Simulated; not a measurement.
## Electronic structure of C4H10O (SMILES CC(C)(C)O) in real space

Input

```
crystal:
  periodic: [false, false, false]
  atoms:
    - {symbol: C, position_ang: [-1.254383, 0.485464, 0.515845]}
    - {symbol: C, position_ang: [0.134154, 0.198266, -0.039333]}
    - {symbol: C, position_ang: [1.035779, -0.375183, 1.037960]}
    - {symbol: C, position_ang: [0.052221, -0.744503, -1.232352]}
    - {symbol: O, position_ang: [0.755618, 1.419980, -0.434421]}
    - {symbol: H, position_ang: [-1.189118, 1.187557, 1.349414]}
    - {symbol: H, position_ang: [-1.895675, 0.925359, -0.254466]}
    - {symbol: H, position_ang: [-1.737848, -0.429150, 0.867774]}
    - {symbol: H, position_ang: [1.114268, 0.322190, 1.874217]}
    - {symbol: H, position_ang: [2.037635, -0.545887, 0.639256]}
    - {symbol: H, position_ang: [0.641009, -1.323089, 1.409051]}
    - {symbol: H, position_ang: [-0.380750, -1.706825, -0.948469]}
    - {symbol: H, position_ang: [1.048330, -0.918840, -1.643932]}
    - {symbol: H, position_ang: [-0.575295, -0.317094, -2.020813]}
    - {symbol: H, position_ang: [0.214055, 1.821755, -1.119722]}
basis:
  gaussian: {orbitals: def2-TZVPP}
hamiltonian: {xc: pbe0, dispersion: d4}
output: {orbitals: {seedname: orbitals}}
```

Command:

```sh
dft run in.yaml --threads 2 --pin off --events-out ev --progress --plain --max-ram 32768MiB --backend cpu
```

Geometry: PBE0-D4/def2-TZVP.

Level of theory: RKS PBE0-D4/def2-TZVPP.

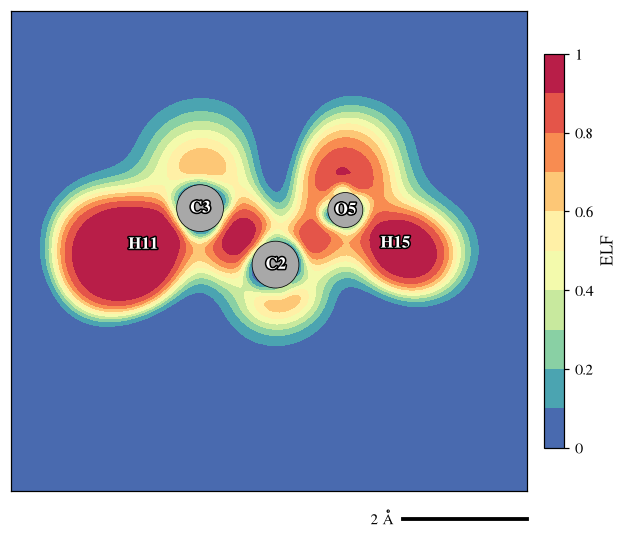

Figure 1. Electron localisation function on the plane of atoms C2, O5 and H15. Grey discs cover the atomic cores.

Interpret the plot.

The plane passes through C, O and H nuclei. C–O (1.43 Å): the ELF peaks at about 0.85 between the atoms: a polar covalent bond. C–C (1.52 Å): the ELF peaks at about 0.95 between the atoms; a covalent bond. O–H (0.96 Å): the ELF climbs to about 1 towards the hydrogen, as it does in any bond to H (a covalent bond by its length). C–H (1.09 Å): the ELF climbs to about 1 towards the hydrogen (a covalent bond by its length). The ELF also peaks beside O5, away from the bonds: lone-pair regions.

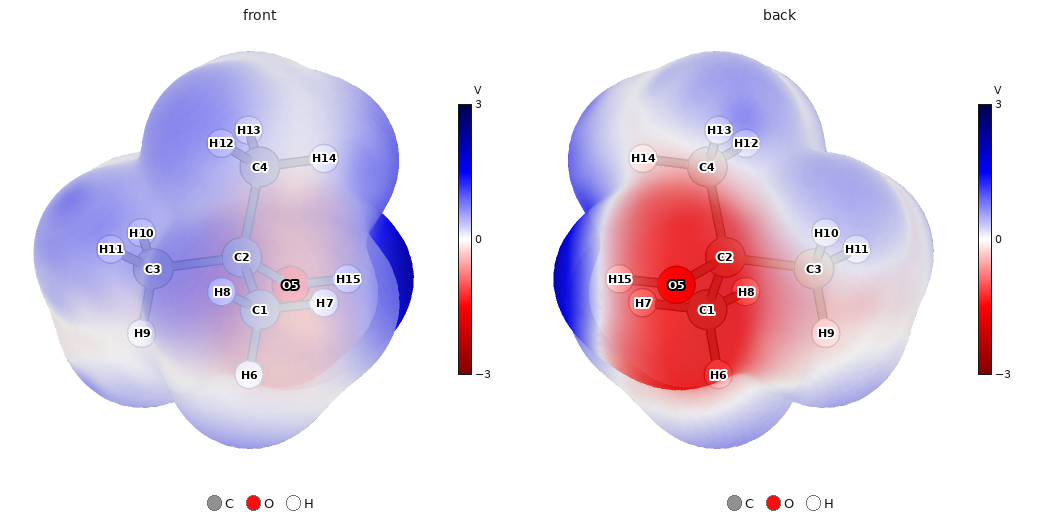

Figure 2. The molecular electrostatic potential painted on the density surface at 0.002 e/bohr³, seen from the front and from behind; red is negative and blue positive.

Where is the surface potential most negative and most positive?

The most negative region (about −1.7 V) lies over O5, the most positive (about +2.1 V) over H15. O5 is a likely acceptor of a hydrogen bond.

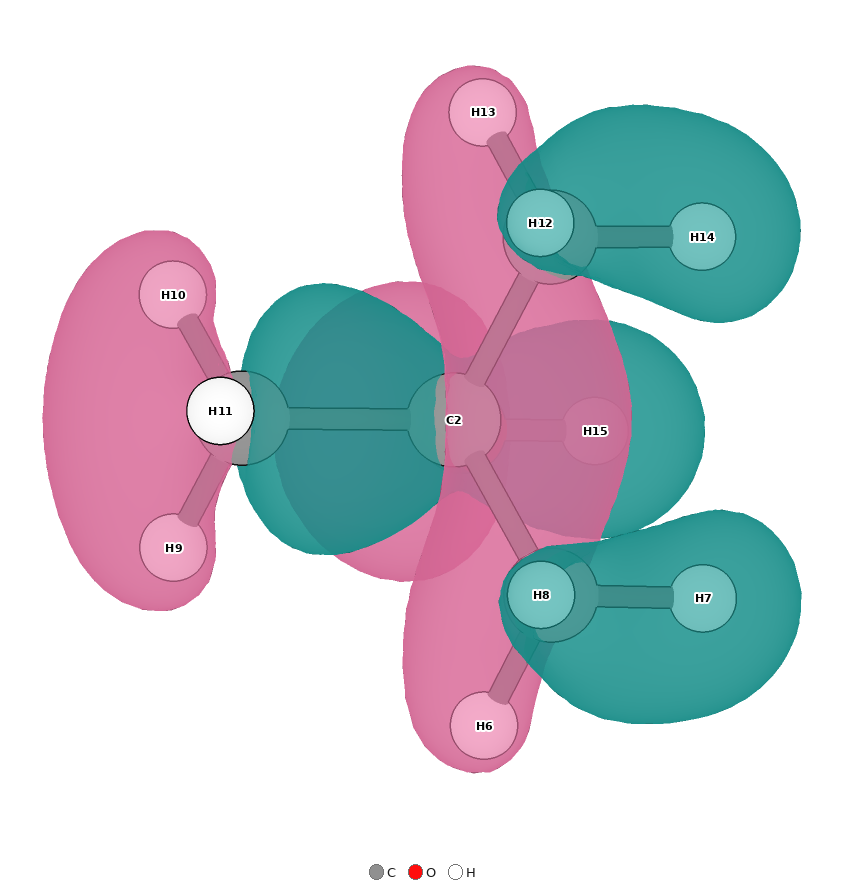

Figure 3. The HOMO−1 at ±0.08 Å⁻³ᐟ² (teal and pink are the two phases), seen across its widest extent.

Describe this orbital and give its energy.

Its weight (Hirshfeld) is mainly on O5 (about 25 %), C2 (about 20 %), C3 (about 15 %), C1 (about 10 %) and C4 (about 10 %). Its energy is −9.01 eV.
